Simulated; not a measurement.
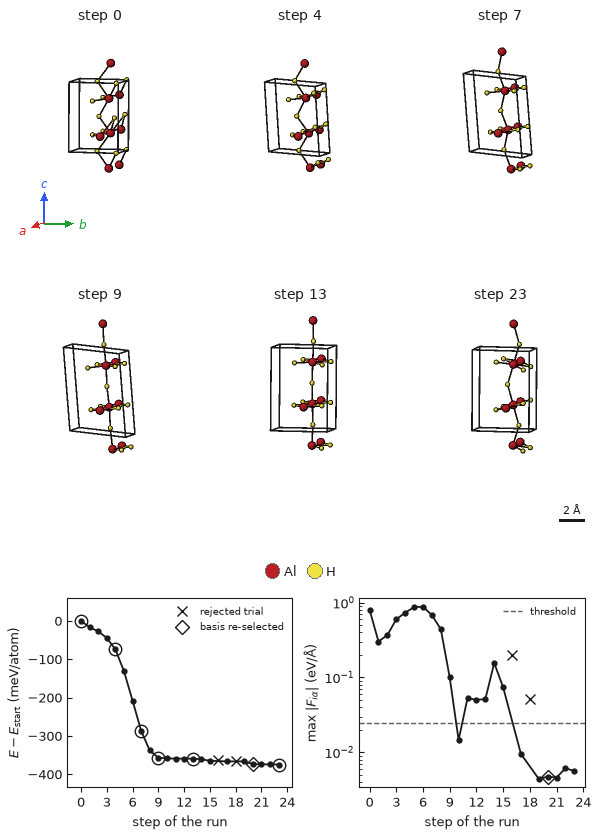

Frames of a relaxation of crystalline AlH3 (a generated structure, set up in P1) (coarse preliminary run), marked on the history of the run. A ball-and-stick model of the cell of the calculation, seen slightly off an axis.

Level of theory: DFT PBE, scalar-relativistic, plane waves, PAW. Set-up: plane-wave cutoff 420 eV; k-point mesh 8 × 6 × 4; occupations gaussian; smearing width 0.2 eV; no spin polarisation; cell and atoms relaxed; force threshold 0.025 eV/Å; at most 60 steps.

### Describe the path.

The run was cut off at its time limit before it had confirmed the relaxation, so the last structure need not be the relaxed one. The energy falls by 374 meV per atom in 20 accepted moves (23 points after the start). Largest force component: 0.81 eV/Å at the start, 0.0056 eV/Å at the end. Pressure: −0.99 GPa at the start and 0.07 GPa at the end. The line search rejected the trial steps at points 16, 18 of the run, counted from 0. At 1 point the geometry stayed and the basis and grid were re-selected for the new cell (energy shift of 7.1 meV per atom at most each time). The largest move relative to the cell is that of an H atom, 1.61 Å along [−1 −1 −3]. By element the largest moves are H 1.61 Å, Al 0.53 Å. The drawn cell changes as follows: a 2.754 → 2.610 Å (−5.2 %), b 4.213 → 5.000 Å (+18.7 %), c 5.712 → 6.618 Å (+15.9 %), α 89.4° → 88.9°, β 90.6° → 90.0°, γ 89.3° → 80.9°; the volume changes by +28.7 %. Some distances before and after: Al–H 2.271 → 1.753 Å, Al–H 2.188 → 1.752 Å, Al–H 2.130 → 1.753 Å, Al–H 2.077 → 1.751 Å. New bonds form, among them: Al–H (2.27 → 1.75 Å). Bond angles that change, for instance: H–Al–H 106.4° → 180.0°, H–Al–H 112.9° → 180.0°, Al–H–Al 107.0° → 147.6°. The space group (tolerance 0.01 Å) goes from P1 (No. 1) to P-1 (No. 2). The run took 4.5 min on 1 thread of Arm Neoverse V2 (shared host), peak memory 0.41 GiB. From step 0 to 4: H atoms move most (0.55 Å), volume +4.6 %, energy −74.0 meV per atom. From step 4 to 7: an H atom moves most (0.38 Å), volume +10.3 %, energy −212 meV per atom. From step 7 to 9: H atoms move most (0.38 Å), volume +10.7 %, energy −69.9 meV per atom. From step 9 to 13: H atoms move most (0.26 Å), volume +2.4 %, energy −2.7 meV per atom. From step 13 to 23: H atoms move most (0.44 Å), volume −1.6 %, energy −15.1 meV per atom.
